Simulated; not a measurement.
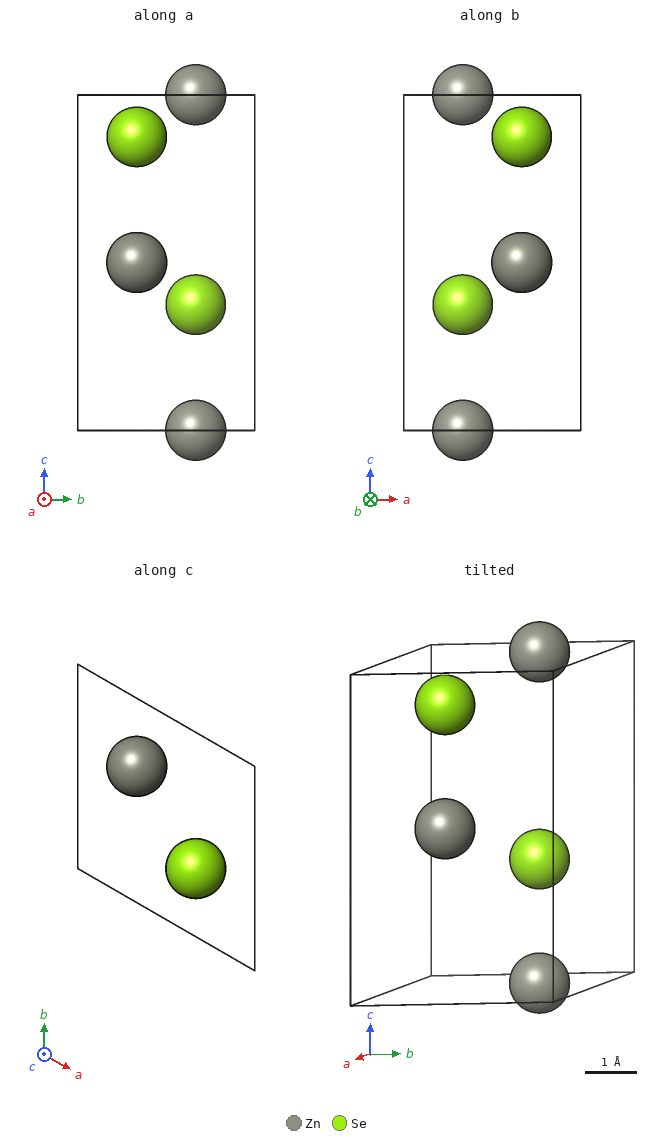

Shown here is a spheres-only view of the crystal, taken along the a axis, along the b axis, along the c axis and slightly off an axis. The lines enclose the conventional unit cell; boundary atoms appear with their images.

Lattice parameters: a = 4.047 Å, b = 4.047 Å, c = 6.646 Å, α = 90.00°, β = 90.00°, γ = 120.00°. Put a along x and b in the xy plane.

**Reconstruct the structure as a POSCAR file, with free fractional coordinates to two decimals.**

```
Zn Se
1.0
     4.047    0.000    0.000
    -2.024    3.505    0.000
     0.000    0.000    6.646
Zn Se
2 2
Direct
  0.3333 0.6667 0.00
  0.6667 0.3333 0.50
  0.3333 0.6667 0.38
  0.6667 0.3333 0.88
```

Provenance: a structure type filled with these elements by a generator (whether the compound takes this form wasn't checked). Earlier steps of the study may have refined or changed the cell and positions. A calculation with the program used it as input.

Cost: the run behind this (4 atoms in its input) took 4.7 min on one thread of Arm Neoverse V1. The command was `dft run input.yaml --threads 1 --pin off --max-ram 3072MiB --backend cpu --events-out ev --progress --plain --runs-dir out`. The host was shared, so the time is rough. The program was a development build.
